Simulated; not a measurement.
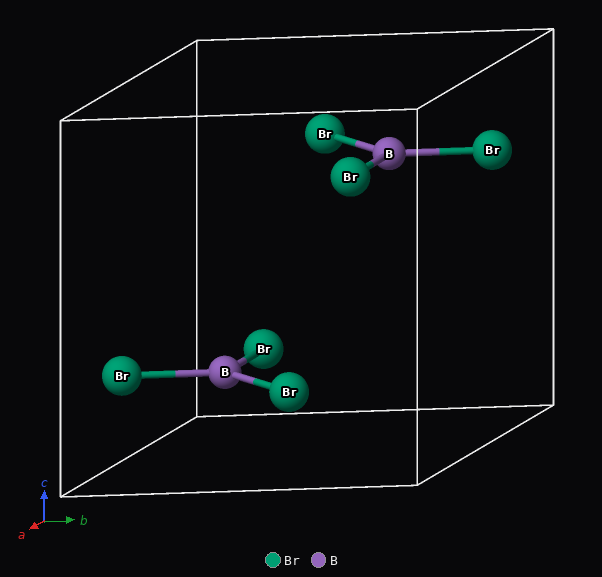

This ball-and-stick model is shown slightly off an axis. The box is the conventional unit cell; atoms on or close to its faces, edges and corners are drawn wherever they repeat. Finite groups of bonded atoms are drawn whole. Cell: a = 6.36 Å, b = 6.36 Å, c = 6.86 Å, α = 90.00°, β = 90.00°, γ = 120.00°.

The model is a generated cell, made by putting these elements into a known structure type (the compound may or may not exist in this form); its atoms and cell weren't optimised. The program was used for an electronic-structure calculation on it.

### Describe the arrangement of the atoms.

Its composition is BBr₃. The lattice is primitive hexagonal and the space group P6_3/m (No. 176). With Z = 2, the cell contains 2 B, 6 Br. Each Br atom is coordinated by one B at about 1.8 Å. B bonds to three Br in a trigonal planar arrangement at about 1.8 Å. The bonds build separate BBr3 groups.

All computed values are from DFT, PAW plane waves, r2SCAN. Settings: plane waves up to 500 eV, k-points about 0.23 Å⁻¹ apart, Gaussian smearing of 0.2 eV, no spin polarisation.

### Predict the gap.

An insulator at this level, with a gap of 4.09 eV on the k-mesh.

### Give the Bader charge of each element.

B +1.85 e; Br -0.62 e.

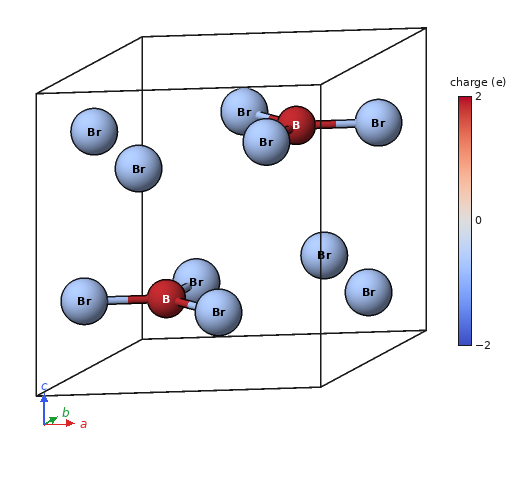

The atoms coloured by those charges. The run's cell of 8 atoms is drawn, so axes and origin can differ from the first picture.

### Can this geometry be taken as optimised?

No. The largest force is 1.55 eV/Å, on Br. The pressure is 4.3 GPa, so the cell would expand. The stress isn't hydrostatic: its largest component is 6.2 GPa in size.

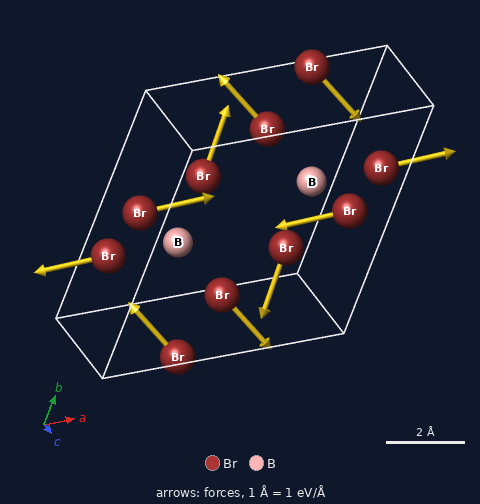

The forces as arrows. The run's cell of 8 atoms is drawn, so axes and origin can differ from the first picture.

Timing: the run behind this (8 atoms in its input) took 2.3 min of wall time on one thread (processor not recorded). The program was a development build.
